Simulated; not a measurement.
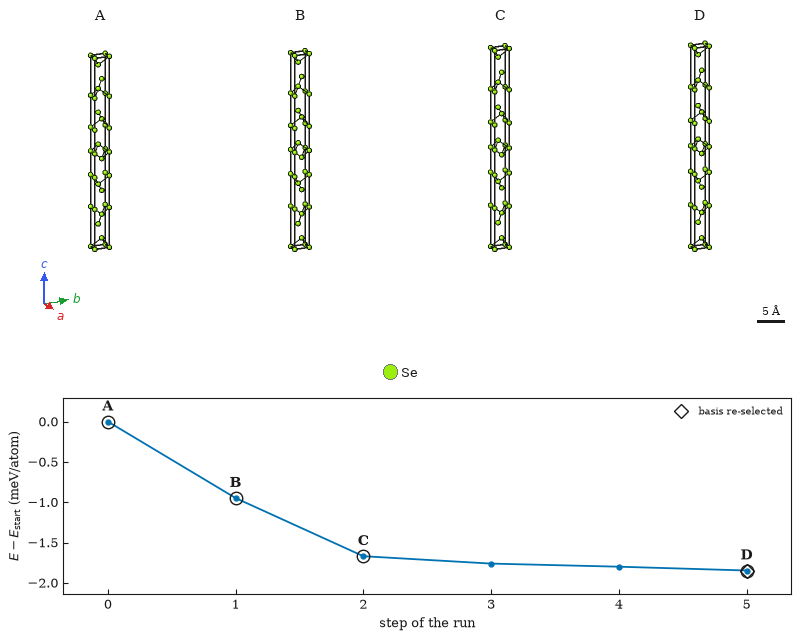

Frames of a relaxation of crystalline Se (a generated structure, set up in R-3m), marked on the history of the run. Style: ball-and-stick. Shown: the conventional cell (3 times the calculation's cell), slightly off an axis. Lengths and directions refer to the drawn axes.

These are results of DFT PBE, scalar-relativistic, plane waves, PAW, not measurements.

Input
```yaml
crystal:
  lattice:
    - [1.8900643338, 1.0912291519, 12.3514836735]
    - [-1.8900643338, 1.0912291519, 12.3514836735]
    - [0.0, -2.1824583038, 12.3514836735]
  atoms:
    - { symbol: Se, position: [0.5, 0.5, 0.5] }
    - { symbol: Se, position: [0.6245158709, 0.6245158709, 0.6245158709] }
    - { symbol: Se, position: [0.3754841291, 0.3754841291, 0.3754841291] }
    - { symbol: Se, position: [0.0, 0.0, 0.0] }
    - { symbol: Se, position: [0.7911467859, 0.7911467859, 0.7911467859] }
    - { symbol: Se, position: [0.2088532141, 0.2088532141, 0.2088532141] }
basis:
  ecutwfc: 420
kpoints:
  mp_grid: { grid: [12, 12, 12] }
hamiltonian:
  xc: pbe
scf:
  occupations: { method: gaussian, width: 0.01 }
output:
  forces: true
  stress: true
  eigenvalues: true
  write_density: true
  write_potential: true
  elf: true
  volumetric_format: npy
relax:
  adjacent_minimum: "off"
  f_tol: 0.01
  max_steps: 80
  cell: { stress_tol: 0.05 }
```

Command:
```bash
dft run input.yaml --threads 1 --pin off --max-ram 2560MiB --backend cpu --events-out ev --progress --plain --runs-dir out
```

**What happens along the run?**

The largest moves relative to the cell, 0.077 Å, are those of Se2, Se3, Se5 and Se6. Se5 goes along +c. The drawn cell changes as follows: a = b 3.780 → 3.757 Å (−0.6 %), c 37.054 → 39.021 Å (+5.3 %); the volume changes by +4.0 %. Among the contacts that change: Se1–Se5 2.685 → 2.677 Å. The space group stays R-3m (No. 166). Over 4 accepted moves (5 points after the start) the energy falls by 1.8 meV per atom. Largest force component: 0.02 eV/Å at the start, 0.0017 eV/Å at the end. The pressure goes from −0.11 to 0.01 GPa. The SCF was repeated once at an unchanged geometry on a basis and grid sized afresh for the cell, which shifted the energy by less than 0.05 meV per atom at most. Energy changes below include the shifts from bases selected anew. From step 0 to 1: Se atoms move most (0.02 Å), volume +0.3 %, energy −0.9 meV per atom. From step 1 to 2: Se atoms move most (0.05 Å), volume +2.5 %, energy −0.7 meV per atom. From step 2 to 5: volume +1.2 %, energy −0.2 meV per atom.

| step | E − E(0), meV/atom | largest force component, eV/Å | pressure, GPa | volume, Å³/atom | note |
| --- | --- | --- | --- | --- | --- |
| 0 | 0.00 | 0.0196 | -0.11 | 25.475 |  |
| 1 | -0.95 | 0.0216 | 0.15 | 25.551 |  |
| 2 | -1.67 | 0.0440 | 0.22 | 26.183 |  |
| 3 | -1.76 | 0.0343 | -0.12 | 26.481 |  |
| 4 | -1.80 | 0.0017 | 0.01 | 26.500 |  |
| 5 | -1.85 | 0.0017 | 0.01 | 26.500 | same geometry, new basis |

The PBE cell relaxation behind this (6 atoms in its input) needed 13 min of wall time on one thread of Arm Neoverse V1, with a peak memory of 1.2 GiB. The host was shared, so the time is rough. The program was a development build.
